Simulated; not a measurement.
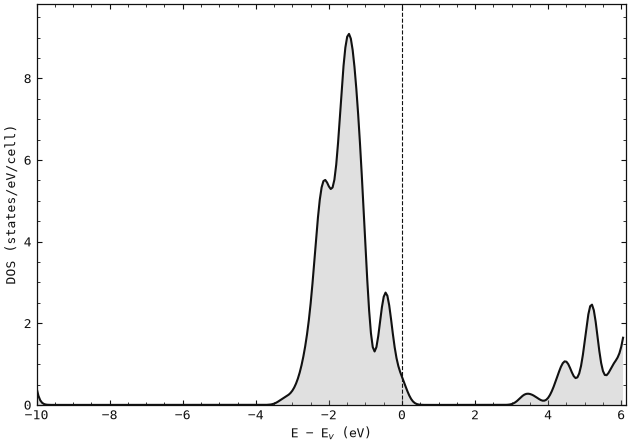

Describe the figure.

Density of states of BaSrO2, space group P4/mmm (No. 123), 4 atoms in the cell, hydrostatic strain −2.1%. Level of theory: DFT, HSE06, plane waves, PAW, no spin polarisation, 4×4×4 k mesh, 420 eV cutoff. Energies are counted from the top of the valence band. The curve is built from the levels of the k mesh with Gaussians 0.4 eV wide, which also blur the band edges.

There is a gap; over the k points computed it is 3.35 eV. The upper group of valence states starts about 3.2 eV under the valence-band top, with a gap beneath it; it holds about 12 electrons a cell. Within the window shown, the tallest peak of the filled states lies 1.4 eV under the valence-band top, at about 9.1 states per eV and cell.

The cell is at 5 GPa in this functional. The k mesh is coarse, so the curve is spiky and fine features aren't converged.

The HSE06 single point behind this (4 atoms in its input) took 51 s (wall time) on 4 threads of Arm Neoverse N1. The host was shared with other jobs. The program was a development build.
